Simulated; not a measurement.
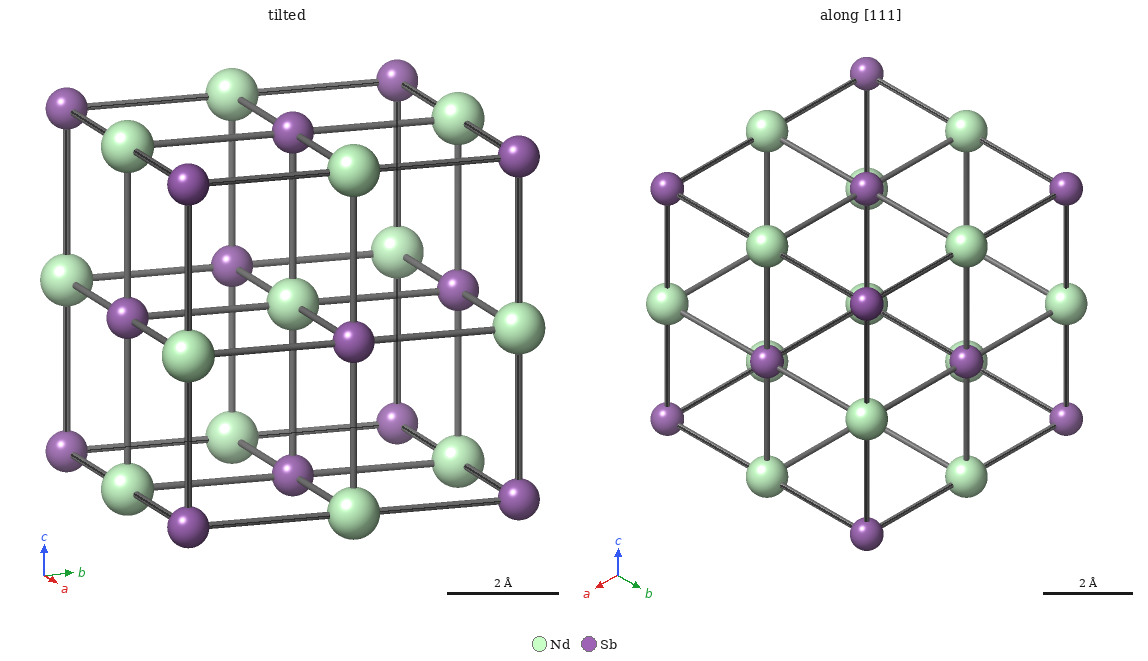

View slightly off an axis and along [111], drawn as a ball-and-stick model. The conventional unit cell is drawn as a box.

The solid is NdSb. It belongs to space group Fm-3m (No. 225) and has a face-centred cubic lattice. The structure type is rock salt (NaCl type). Counting shared atoms by their share gives 4 Nd, 4 Sb, or 8 atoms. Each Nd has six Sb in an octahedral arrangement at about 3.2 Å. About every Sb there are six Nd in an octahedral arrangement at about 3.2 Å. The bonds build a three-dimensional framework.

Origin of the cell: a structure type known for this compound. Earlier steps of the study may have refined or changed the cell and positions. It was run through an electronic-structure code as a DFT input.

Timing: the PBE+U single point behind this (4 atoms in its input) needed 44 s (wall time) on 2 threads of Arm Neoverse V1, with a peak memory of 0.98 GiB. The host was shared with other jobs. The program was a development build.
